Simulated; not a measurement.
# Run report: NaCrO2, single-point calculation (part 1 of 2)

NaCrO2 (R-3m, 4 atoms in the cell), computed with DFT LDA+U+J, spin-orbit coupling, plane waves, PAW, U = 4 eV, J = 0.5 eV on Cr atom 2 d.

The structure was built on a prototype by a generator; it need not be a known phase. It belongs to a series of runs on one base structure; here: spin-orbit coupling, direction held. Figures and captions count atoms from 1; the log counts them from 0 in places.

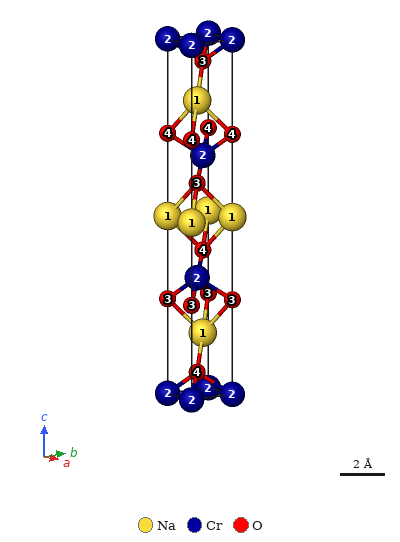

**Figure 1.** The input geometry (ball-and-stick view of the cell 3 times as large as that of the calculation, set on its symmetry axes, seen slightly off an axis; atoms are numbered from 1 in the order of the input). An atom can appear more than once, as a periodic image.

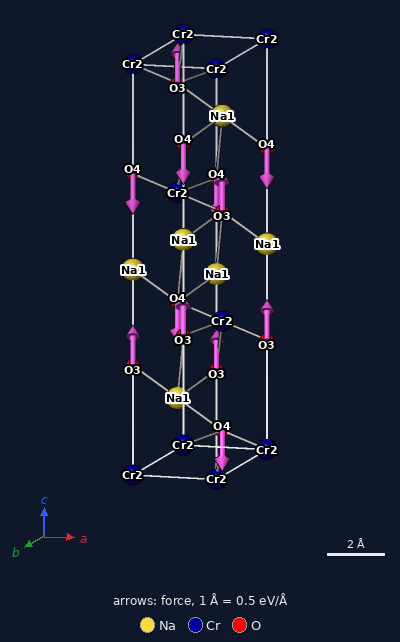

**Figure 2.** Forces on the atoms as pink arrows (ball-and-stick view of the cell 3 times as large as that of the calculation, set on its symmetry axes, seen at an oblique angle; atoms are numbered from 1 in the order of the input). The largest act on O3, O4 (0.82 eV/Å). The geometry is not a stationary point of this energy.

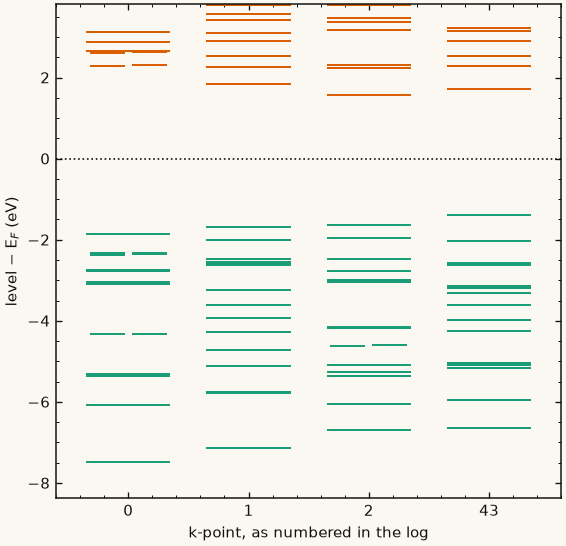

**Figure 3.** Kohn–Sham levels near the Fermi level (dotted) at the few k-points that the log prints; levels within 0.02 eV of each other stand side by side. Among these points the highest filled and lowest empty levels are 2.96 eV apart; the gap on the full mesh, 2.77 eV, has an edge at a point that isn't printed.

The input that produced these results follows, with the program's output.

Input file
```yaml
crystal:
  lattice:
    - [1.49905873, 0.86548196, 5.44215524]
    - [-1.49905873, 0.86548196, 5.44215524]
    - [0.0, -1.73096393, 5.44215524]
  atoms:
    - { symbol: Na, position: [0.5, 0.5, 0.5] }
    - { symbol: Cr, position: [0.0, 0.0, 0.0], spin: 3.0, spin_axis: [0.0, 0.0, 1.0] }
    - { symbol: O, position: [0.2667, 0.2667, 0.2667] }
    - { symbol: O, position: [0.7333, 0.7333, 0.7333] }
basis:
  ecutwfc: 420
  ecutrho_ratio: 4
kpoints:
  mp_grid: { grid: [7, 7, 7] }
hamiltonian:
  xc: lda
  hubbard:
    sites:
      - { site: 1, l: d, u: 4.0, j: 0.5, starting_ns: [{ occupation_matrix: s1 }] }
    occupation_matrices:
      s1:
        spinor_matrix:
          - [[0.97, 0.0], [0.0, 0.0], [0.0, 0.0], [0.0, 0.0], [0.0, 0.0], [0.0, 0.0], [0.0, 0.0], [0.0, 0.0], [0.0, 0.0], [0.0, 0.0]]
          - [[0.0, 0.0], [0.35999, 0.0], [0.0, 0.0], [0.0, 0.0], [0.45541, 0.0], [0.0, 0.0], [0.0, 0.0], [0.0, 0.0], [0.0, 0.0], [0.0, 0.0]]
          - [[0.0, 0.0], [0.0, 0.0], [0.35999, 0.0], [0.45541, 0.0], [0.0, 0.0], [0.0, 0.0], [0.0, 0.0], [0.0, 0.0], [0.0, 0.0], [0.0, 0.0]]
          - [[0.0, 0.0], [0.0, 0.0], [0.45541, 0.0], [0.63001, 0.0], [0.0, 0.0], [0.0, 0.0], [0.0, 0.0], [0.0, 0.0], [0.0, 0.0], [0.0, 0.0]]
          - [[0.0, 0.0], [0.45541, 0.0], [0.0, 0.0], [0.0, 0.0], [0.63001, 0.0], [0.0, 0.0], [0.0, 0.0], [0.0, 0.0], [0.0, 0.0], [0.0, 0.0]]
          - [[0.0, 0.0], [0.0, 0.0], [0.0, 0.0], [0.0, 0.0], [0.0, 0.0], [0.02, 0.0], [0.0, 0.0], [0.0, 0.0], [0.0, 0.0], [0.0, 0.0]]
          - [[0.0, 0.0], [0.0, 0.0], [0.0, 0.0], [0.0, 0.0], [0.0, 0.0], [0.0, 0.0], [0.02, 0.0], [0.0, 0.0], [0.0, 0.0], [0.0, 0.0]]
          - [[0.0, 0.0], [0.0, 0.0], [0.0, 0.0], [0.0, 0.0], [0.0, 0.0], [0.0, 0.0], [0.0, 0.0], [0.02, 0.0], [0.0, 0.0], [0.0, 0.0]]
          - [[0.0, 0.0], [0.0, 0.0], [0.0, 0.0], [0.0, 0.0], [0.0, 0.0], [0.0, 0.0], [0.0, 0.0], [0.0, 0.0], [0.02, 0.0], [0.0, 0.0]]
          - [[0.0, 0.0], [0.0, 0.0], [0.0, 0.0], [0.0, 0.0], [0.0, 0.0], [0.0, 0.0], [0.0, 0.0], [0.0, 0.0], [0.0, 0.0], [0.02, 0.0]]
    ns_hold: { iters: 8 }
scf:
  occupations: { method: gaussian, width: 0.05 }
  lower_state_search: "off"
  max_iter: 150
output:
  forces: true
  stress: true
  eigenvalues: true
  populations: true
  hubbard: { sites: [{ site: 1, l: d }] }
magnetization:
  noncollinear: true
  spin_orbit: true
  spin_locking: { lock_directions: true }
```

Launch command:
```bash
dft run input.yaml --threads 2 --pin off --max-ram 3072MiB --backend cpu --events-out ev --progress --plain --runs-dir out
```

What the program printed
```
Warning: output.stress: scf.convergence.dr2_threshold = 1e-7 eV (the SCF's general default) is looser than the 4e-10 eV advised for a printed stress (1e-10 eV for each atom of the cell: 4). What an SCF threshold leaves in a stress goes as its square root, and in the free energy as the threshold itself, and one threshold admits the most on a small cell: of the crystals measured, under no hybrid functional and no lock of the moments, on runs that ended without the residual-converged pass, on stresses that held no estimate of that error, the worst erred by over 100 MPa in a component at 1e-7 eV an atom and by under 5 at 1e-10. Set scf.convergence.dr2_threshold to 4e-10 eV or tighter. The threshold is an SCF's pass mark: one that does not reach it within its budget of iterations ends unconverged, or closes short of it on a stop that the run arms, and scf.convergence.dr2_threshold's page says what that costs each kind of run
Warning: output.stress: the lock of the moments that magnetization.spin_locking holds to the close lets an SCF meet its threshold on dr2 anywhere within the lock's freeze window, and the stress can move with the moments there: no threshold on dr2 bounds that. The window is the square root of the freeze energy over magnetization.spin_locking.lambda. Set magnetization.spin_locking.freeze_energy_tol to 1e-7 of magnetization.spin_locking.lambda or tighter (1e-7 eV at magnetization.spin_locking.lambda's default), and hold the SCF's own gates tight with it: the threshold on dr2 and, on a non-collinear run, whose gate on the magnetisation can be let go, scf.convergence.magnetization_residual_energy_tol, under 2e-7 eV over the cell's volume in cubic angstroms (a run under these bars is not thereby shown to hold its stress)
basis.fft_grid_basis auto: the FFT boxes are laid along the combinations [[1, 0, -1], [0, 1, -1], [0, 0, 1]] of the cell's own vectors, 2.998, 2.998 and 5.711 Å long. The dense box has 24×24×40 points. Along the cell's own vectors, as sized, it would have 40×40×40, 2.78 times as many. Of the 6 symmetry operations that the crystal satisfies within crystal.symmetry.tolerance (time reversal apart; of a slab, those that keep its plane) the dense box along the cell's own vectors carries 6, and the one as laid loses 4 of those. basis.fft_grid_basis: typed keeps the cell's own vectors: state it where this run's energies or levels are differenced outside the engine with another run's, or held beside a run that keeps those vectors.
Na: projections on atomic orbitals take those of the free atom [He] 2s2 2p6 3s1, of charge +0.00 (hamiltonian.pseudopotentials.projection_atoms); the dataset's partial waves leave at most 1.9e-11 of an orbital's norm unspanned inside its sphere
Cr: projections on atomic orbitals take those of the free atom [Ne] 3s2 3p6 3d5 4s1, of charge +0.00 (hamiltonian.pseudopotentials.projection_atoms); the dataset's partial waves leave at most 4.0e-10 of an orbital's norm unspanned inside its sphere
O: projections on atomic orbitals take those of the free atom [He] 2s2 2p4, of charge +0.00 (hamiltonian.pseudopotentials.projection_atoms); the dataset's partial waves leave at most 1.5e-11 of an orbital's norm unspanned inside its sphere
Engine: dft, aarch64-unknown-linux-gnu
Pseudopotentials: kind: paw_fr
Pseudopotential: Na, paw_fr, valence charge 9, recommended cutoff 420 eV (normal), Na.paw#standard-fr
Pseudopotential: Cr, paw_fr, valence charge 14, recommended cutoff 420 eV (normal), Cr.paw#standard-fr
Pseudopotential: O, paw_fr, valence charge 6, recommended cutoff 420 eV (normal), O.paw#standard-fr
Functional definition: SPW92
  exchange = slater_x
  correlation = pw_c
Crystal: 4 atoms, lattice volume = 42.364 Å³
Basis set: ecut = 420 eV, 799 PW (Γ), FFT grids on a1−a3, a2−a3, a3
Bands: 44, of which v1, the nominal top of the filled ones, is band 35 counted from 1 (34 counted from 0)
Symmetry: 6 space group operations + 6 with time reversal
Magnetic group: BNS 166.101 (UNI 1331), of the structure as read, at distance tolerance 3.5e-5 Å
k-points: 44 of 343 (time reversal used)
Projection manifold: j_resolved (fully-relativistic pseudo-atomic orbitals)
Non-local potential: Na, projectors of the file, l = 0: 3, l = 1: 4, l = 2: 2
Non-local potential: Cr, projectors of the file, l = 0: 3, l = 1: 4, l = 2: 6, l = 3: 2
Non-local potential: O, projectors of the file, l = 0: 2, l = 1: 4, l = 2: 2
PAW form: soft (Blöchl's): semilocal exchange-correlation on the pseudo side does not see the compensation charge
PAW frozen core: Na, regenerated for the run's functional, and the local potential with it (the file was generated under x = pbe(κ = 0.804, μ = 0.2195149727645171), c = pbe(β = 0.06672455060314922))
PAW frozen core: Cr, regenerated for the run's functional, and the local potential with it (the file was generated under x = pbe(κ = 0.804, μ = 0.2195149727645171), c = pbe(β = 0.06672455060314922))
PAW frozen core: O, regenerated for the run's functional, and the local potential with it (the file was generated under x = pbe(κ = 0.804, μ = 0.2195149727645171), c = pbe(β = 0.06672455060314922))
PAW one-centre angular grid: Na, 110 points (default); XC on 64 Gauss nodes
PAW one-centre angular grid: Cr, 590 points (default); XC on 64 Gauss nodes
PAW one-centre angular grid: O, 110 points (default); XC on 64 Gauss nodes
Initial density: superposition of atomic densities (chi_scale 0.1, normalization cell, long waves kept (reshape's long-wave potential 0.13 eV rms))
Starting moments: Σ|m| = 3 μB on 1 of 4 sites
Initial wavefunctions: pseudopotential atomic-orbital guess
Functional: x = slater, c = lda
```

The run behind this (4 atoms in its input) took 62 s on 2 threads of Arm Neoverse N1, with a peak memory of 0.62 GiB. The host was shared, so the time is rough. The program was a development build.
